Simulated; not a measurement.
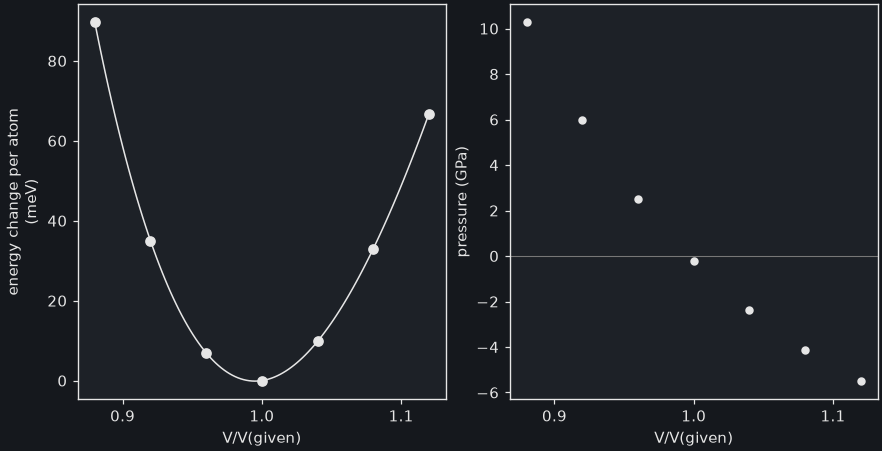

The plot gives the computed energy change per atom and pressure against V/V(given) for Sb, space group P6/mmm (No. 191).

Cell as given: a = 5.422 Å, b = 5.422 Å, c = 3.217 Å, α = 90.00°, β = 90.00°, γ = 120.00°; 3 atoms.

How it was computed, with an electronic-structure code: plane-wave DFT, scalar-relativistic PAW made under PBE with cores redone for the functional, no dispersion; the given relaxed cell is scaled uniformly, energy at zero smearing counts from the unscaled cell, pressure at the given Fermi-Dirac smearing is positive in compression. Level: r2SCAN, no spin polarisation.

- wave cutoff: 500 eV
- smearing width: 0.1 eV
- k mesh: 8×8×11

V(given) is 27.30 Å³/atom.

How stiff is the solid, and where is its volume at rest?

A third-order Birch–Murnaghan fit gives V0 = 27.17 Å³/atom, B0 = 62.7 GPa and B′ = 4.7.

What does the pressure do across the range?

It falls from 10.28 GPa at V/V(given) 0.88 to −5.50 GPa at 1.12, and changes sign near 1.00.

Timing: 7 timed runs behind this (r2SCAN equation of state; inputs of 3 atoms) needed 21 to 31 s of wall time each (median 23 s), on one thread of Intel Xeon Platinum 8259CL (Skylake/Cascade Lake). The hosts were shared, so the times are rough. The program was a development build.
